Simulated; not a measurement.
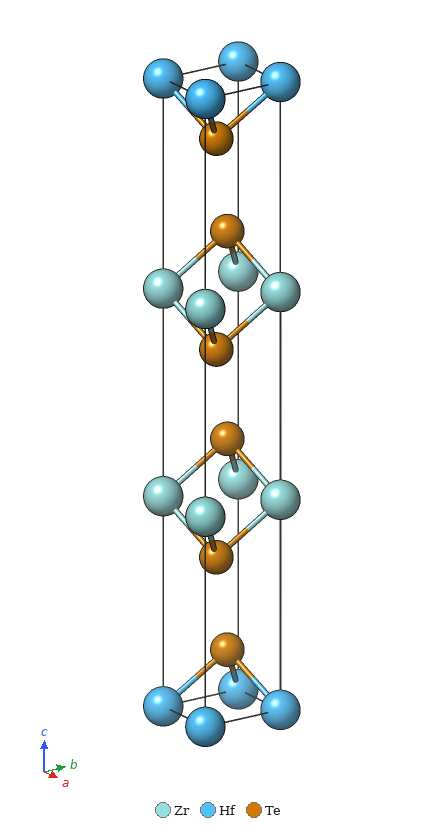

Ball-and-stick drawing of the structure, looking slightly off an axis. One conventional unit cell is framed, with atoms on its boundary repeated. Cell: a = 3.97 Å, b = 3.97 Å, c = 21.36 Å, α = 90.00°, β = 90.00°, γ = 120.00°.

The model was built from a structure type filled with these elements by a generator (whether the compound takes this form wasn't checked). Earlier steps of the study may have refined or changed the cell and positions. It went into a calculation with the program.

### Give a description of the structure.

Formula: HfZr2Te6. It belongs to space group P-3m1 (No. 164) and has a primitive hexagonal lattice. One cell contains 1 Hf, 2 Zr, 6 Te, 9 atoms in all. The coordination shell of Zr holds six Te in an octahedral arrangement at about 2.9 Å. The neighbours of Hf are six Te in an octahedral arrangement at about 2.9 Å. Te takes three kinds of site: 2d with three Zr in a trigonal pyramidal arrangement at about 2.9 Å; 2d with three Zr in a trigonal pyramidal arrangement at about 2.9 Å; 2d with three Hf in a trigonal pyramidal arrangement at about 2.9 Å. The contacts within bonding distance build ZrTe2 and HfTe2 layers parallel to (001).

Method used: unnamed code, DFT PBEsol, scalar-relativistic, plane waves, PAW. It ran with E_cut = 420 eV, 12×12×2 k-mesh, Gaussian smearing of 0.1 eV, no spin polarisation.

### Is it conducting or gapped at this level?

No gap: in this calculation bands cross the Fermi level.

### State the Bader charges by element.

Hf +1.64 e; Zr +1.59 e; Te -0.80 e.

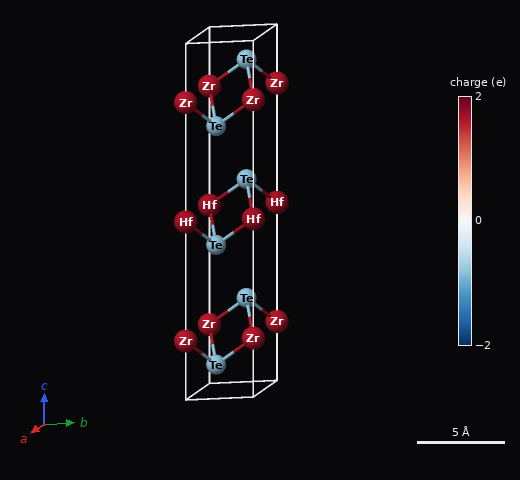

The atoms coloured by those charges. The run's cell of 9 atoms is drawn, so axes and origin can differ from the first picture.

### Can this geometry be taken as optimised?

No. The largest force is 0.22 eV/Å, on Te. The pressure is -2.6 GPa, so the cell would contract.

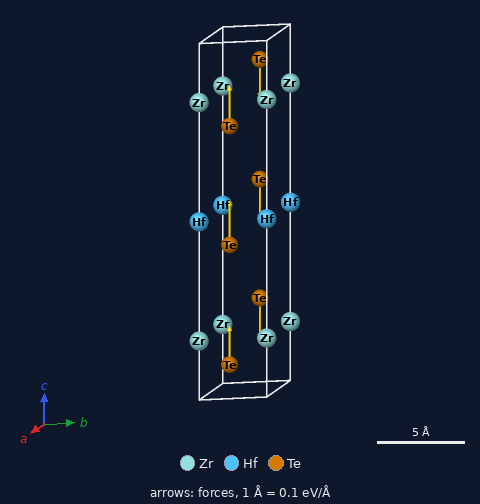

The forces as arrows. The run's cell of 9 atoms is drawn, so axes and origin can differ from the first picture.

The PBEsol single point behind this (9 atoms in its input) took 6.9 min on one thread of Intel Xeon Platinum 8259CL (Skylake/Cascade Lake), with a peak memory of 2.1 GiB. Command: `dft run input.yaml --threads 1 --pin off --max-ram 2560MiB --backend cpu --events-out ev --progress --plain --runs-dir out`. The host was shared, and the program was a development build.
